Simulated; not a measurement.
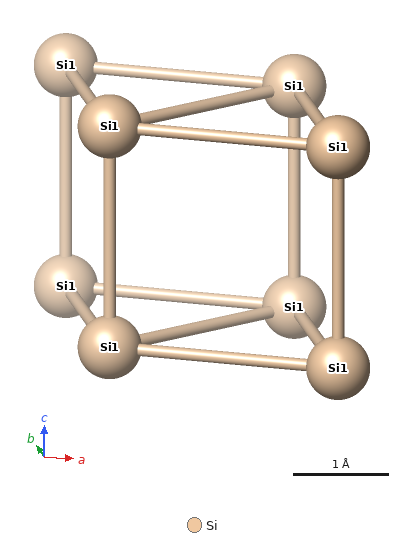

The structure (ball-and-stick view of the cell of the calculation, seen slightly off an axis; atoms are numbered from 1 in the order of the input).

**Single-point calculation, with input and output: Si**

The run: single-point calculation of Si (P6/mmm, 1 atom in the cell). Method and program: DFT, PBE, PAW with the program's default frozen-core files, scalar-relativistic, no spin polarisation.

It belongs to a series of runs on one base structure; here: volume scaled by 0.9, PAW files. Figures and captions count atoms from 1; the log counts them from 0 in places.

## Input
```yaml
crystal:
  lattice:
    - [2.5521946945, 0.0, 0.0]
    - [-1.2760973473, 2.2102654408, 0.0]
    - [0.0, 0.0, 2.4041832769]
  atoms:
    - { symbol: Si, position: [0.0, 0.0, 0.0] }
kpoints:
  mp_grid: { grid: [16, 16, 15] }
scf:
  occupations: { method: fermi_dirac, width: 0.08 }
hamiltonian:
  xc: pbe
  pseudopotentials: { kind: paw }
output:
  forces: true
  stress: true
  eigenvalues: true
  populations: true
  write_density: true
  write_potential: true
  elf: true
  volumetric_format: npy
```

Command:
```bash
dft run input.yaml --threads 1 --pin off --max-ram 2048MiB --backend cpu --events-out ev --progress --plain --runs-dir out
```

## What the program printed
```
Engine: dft, x86_64-unknown-linux-gnu
Pseudopotentials: kind: paw
Pseudopotential: Si, paw, valence charge 4, recommended cutoff 420 eV (normal), Si.paw
Functional definition: PBE
  parameter kappa = 0.804
  parameter beta = 0.06672455060314922
  exchange = pbe_x(kappa = kappa, mu = beta*pi^2/3)
  correlation = pbe_c(beta = beta)
Crystal: 1 atoms, lattice volume = 13.562 Å³
Basis set: ecut = 420 eV, 255 PW (Γ), exchange–correlation on 36×36×36 points (8 copies of the dense FFT grid, shifted against one another)
Bands: 6, of which v1, the nominal top of the filled ones, is band 2 counted from 1 (1 counted from 0)
Symmetry: 24 space group operations
Space group: P6/mmm (ITA 191), of the structure as read, at distance tolerance 2.4e-5 Å
k-points: 240 of 3840
Non-local potential: Si, projectors of the file, l = 0: 2, l = 1: 2, l = 2: 2
PAW form: soft (Blöchl's): semilocal exchange-correlation on the pseudo side does not see the compensation charge
PAW one-centre angular grid: Si, 110 points (default); XC on 64 Gauss nodes
Initial density: superposition of atomic densities (neutral atoms: chi_scale 0, normalization atom), corrected by the library's trained network
Initial wavefunctions: pseudopotential atomic-orbital guess
Functional: x = pbe(κ = 0.804, μ = 0.2195149727645171), c = pbe(β = 0.06672455060314922)
SCF iter   1: F=—  HF=-635.445024 eV  |F-HF|=—  |Δ(HF+E_count)|=         —  Δρ=2.34e-3  dr2=5.91e-4  ethr=1.77e-3  ⟨swp⟩=5.2  Hψ=13551  notcnv=0
preconditioner: auto → none  [metal: Δε(μ)=0.044 eV  Ē_g=14.595 eV  σ=0.080 eV  W_gap=0.14  n_scr=0 (ndim 8)  ℏωp=20.2 eV  f_vac=0.000  D(μ)=0.35/eV (n_scr^D=0)]
SCF iter   2: F=—  HF=-635.444957 eV  |F-HF|=—  |Δ(HF+E_count)|=   6.69e-5  Δρ=8.85e-4  dr2=6.72e-5  ethr=1.48e-5  ⟨swp⟩=1.3  Hψ=3435  notcnv=0
SCF iter   3: F=—  HF=-635.444951 eV  |F-HF|=—  |Δ(HF+E_count)|=   6.53e-6  Δρ=1.48e-4  dr2=1.32e-6  ethr=1.68e-6  ⟨swp⟩=1.6  Hψ=1682  notcnv=0
iter 4 did not close the SCF: its close was put off for the readings that it lacked (scf_convergence_deferred on its scf_iter line)
SCF iter   4: F=-635.444952 eV  HF=-635.444952 eV  |F-HF|=1.63e-8  |Δ(HF+E_count)|=   1.14e-6  Δρ=1.61e-5  dr2=3.41e-8  ethr=3.30e-8  ⟨swp⟩=2.0  Hψ=1880  notcnv=0
iter 5 did not close the SCF: its close was put off for the readings that it lacked (scf_convergence_deferred on its scf_iter line)
SCF iter   5: F=-635.444952 eV  HF=-635.444952 eV  |F-HF|=8.40e-10  |Δ(HF+E_count)|=   1.23e-8  Δρ=4.25e-6  dr2=2.16e-9  ethr=8.52e-10  ⟨swp⟩=1.1  Hψ=1466  notcnv=0
SCF iter   6: F=-635.444952 eV  HF=-635.444952 eV  |F-HF|=2.27e-13  |Δ(HF+E_count)|=  6.49e-10  Δρ=1.63e-7  dr2=2.29e-12  ethr=5.39e-11  ⟨swp⟩=4.2  Hψ=5645  notcnv=0
SCF 1 converged in 6 iterations: F = -635.444952 eV  dr2 = 2.29e-12
  greatest PAW one-centre occupation: 0.653 electrons in one spin orbital (limit 2), on the Si atom at site 0 (counted from 0), in its partial waves of l = 0
SCF converged after 6 iterations
Free energy (F): -635.444952 eV
Harris-Foulkes:  -635.444952 eV  (|F-HF|=2.27e-13)
Internal energy: -635.437568 eV  (E = F + TS)
E sigma→0 (E₀):  -635.441260 eV
Entropy (-TS):   -0.007384 eV (-7.384 meV/atom)
Fermi energy:    11.345895 eV
--- Per-component energies (eV) ---
  E_band       = 21.820682
  E_kinetic    = 43.322735
  E_local      = 2.042821  (includes V_loc(G=0)·N_el)
  E_nonlocal   = 25.867018
  E_hartree    = 0.877661
  E_xc         = -56.767709
  E_vxc        = -48.863738  (∫ρ·V_xc dr)
  E_paw        = -512.600754  (= ΣΔE_a)
  E_vpaw       = -2.303482  (= ΣTr[D̂ρ^β])
  E_aug_tail   = 0.000006  (compensation charges beyond the density's cutoff)
  E_ewald      = -138.179345
  E_smearing   = -0.007384  (= −TS)
  E_closure    = 0.000000  (closes the sum)
  Σ components = -635.444952   (vs F -635.444952, Δ=0.00e0)
--- Forces (eV/Å), atoms counted from 1 ---
  atom   1  Si    -0.00000000     0.00000000     0.00000000
  max |Σ_I F_I| component: 5.14e-34 eV/Å
--- Stress (GPa, compression-positive) ---
       14.509728      -0.000000       0.000000
       -0.000000      14.509728       0.000000
        0.000000       0.000000      14.507169
  P = ⅓ Tr σ = 14.5089 GPa (145.089 kbar)
--- Band table (eV; the first three rows and the last of 240) ---
  k-point 0: bands = ["-3.5226", "18.8833", "19.8779", "22.6132", "22.6132", "23.9274"]
  k-point 1: bands = ["-3.4126", "16.7485", "21.9702", "22.6981", "22.6981", "24.0158"]
  k-point 2: bands = ["-3.0832", "14.2320", "22.9526", "22.9526", "24.2759", "24.2759"]
  k-point 239: bands = ["9.4764", "10.2088", "10.9400", "13.4968", "14.7354", "15.7456"]
--- Löwdin populations: 1 site ---
  site symbol       q [e]
     0     Si      3.9278
  spilling = 0.018054 (of n_electrons = 4.000000)
```

## File populations.tsv
```
# site	symbol	l	j	q
# orbitals = lowdin
# n_electrons = 4.000000
# spilling = 0.018054
0	Si	0_3S	-	1.259871
0	Si	1_3P	-	2.667913
```

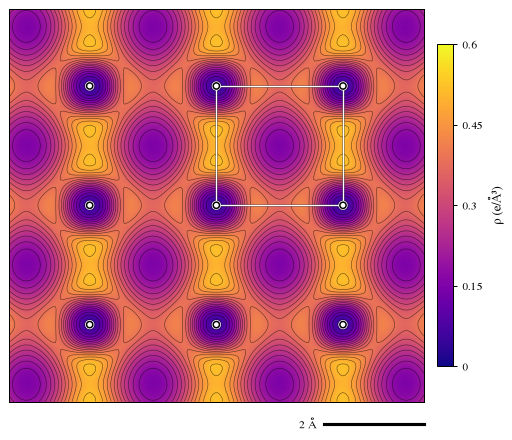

Valence pseudo-density on the (100) plane of the conventional cell. Circles mark the nuclei in the plane (Si). The section cuts through Si sites. Si–Si (2.40 Å): the density is about 0.5 e/Å³ at the midpoint, a local maximum along the line. Si–Si (2.55 Å): ρ at the midpoint is about 0.37 e/Å³, a local maximum along the line. Away from the nuclei the density in this plane falls to 0.15 e/Å³ at its lowest. In a PAW calculation such maps are meaningful between the atoms, not at the nuclei.

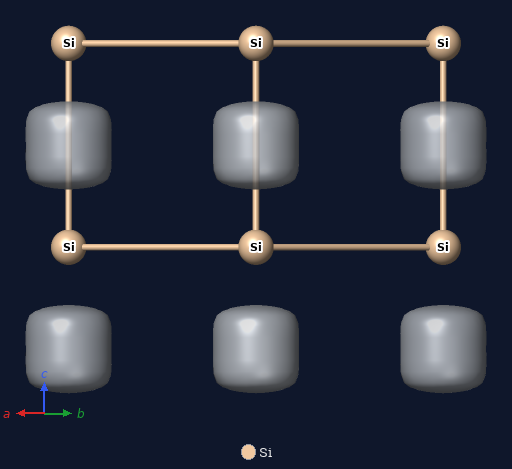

Isosurface of the ELF at 0.75 (grey), seen along [110]. Core shells and regions of very low density are left out. Sticks mark near contacts. The outline is the cell set on symmetry axes.

## Key numbers

- outcome: converged
- space group (tolerance 0.01 Å): P6/mmm (191)
- electrons treated: 4
- free energy: −635.4450 eV
- Fermi energy: 11.346 eV
- pressure: 14.51 GPa
- largest force (length of the vector): under 0.001 eV/Å
- hardware: 1 thread of Intel Xeon (Granite Rapids), 32 GiB of memory available, shared host
- wall time: 1 s
- peak memory: 0.32 GiB

## Remarks

The cell is under a pressure of 14.5 GPa at this level, so it is not at its volume of zero pressure.
